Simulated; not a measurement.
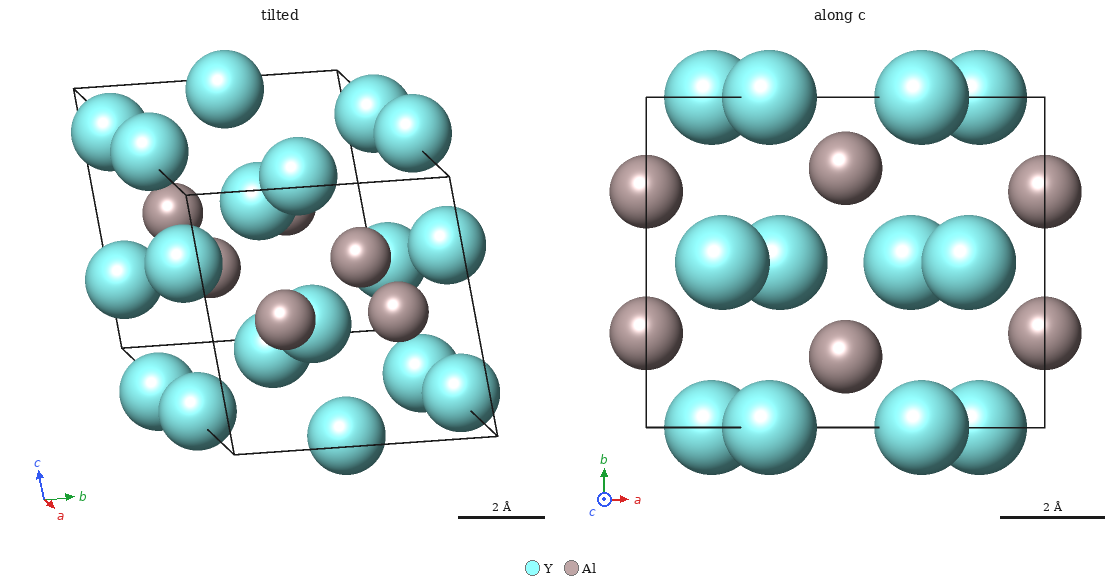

The image is a spheres-only drawing of a crystal, viewed slightly off an axis and along the c axis. The wireframe shows the conventional unit cell. Cell: a = 10.05 Å, b = 6.40 Å, c = 6.75 Å, α = 90.00°, β = 129.76°, γ = 90.00°.

Origin of the cell: a structure type filled with these elements by a generator (whether the compound takes this form wasn't checked). Earlier steps of the study, as a rule a relaxation of our own, may have changed the cell and positions, so they can lie some per cent off the listed ones. The program was used for an electronic-structure calculation on it.

Give a description of the structure.

Chemical formula Y₂Al. Space group: C2/m (No. 12). Lattice: base-centred monoclinic. Content of the cell: 8 Y, 4 Al (Z = 4).

Run with an electronic-structure code, DFT PBE, scalar-relativistic, plane waves, PAW and these settings: a 420 eV plane-wave basis, k-points about 0.16 Å⁻¹ apart, Gaussian smearing of 0.1 eV, no spin polarisation.

Is the electronic structure metallic or gapped?

No gap: in this calculation bands cross the Fermi level.

List the Bader charges.

Y +0.91 e; Al -1.81 e.

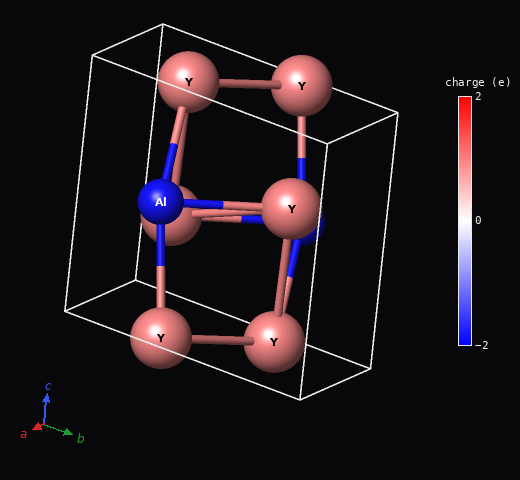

The atoms coloured by those charges. The run's cell of 6 atoms is drawn in a reduced setting, so axes and origin can differ from the first picture.

Has the structure come to rest?

Yes. All forces vanish to within 0.01 eV/Å. The pressure is 0.0 GPa, close to zero.

Time and hardware: the PBE single point behind this (6 atoms in its input) took 46 s of wall time on 4 threads of Arm Neoverse V2, with a peak memory of 1.4 GiB. The command was `dft run input.yaml --threads 4 --pin off --max-ram 8192MiB --backend cpu --events-out ev --progress --plain --runs-dir out`. The host was shared, and the program was a development build.
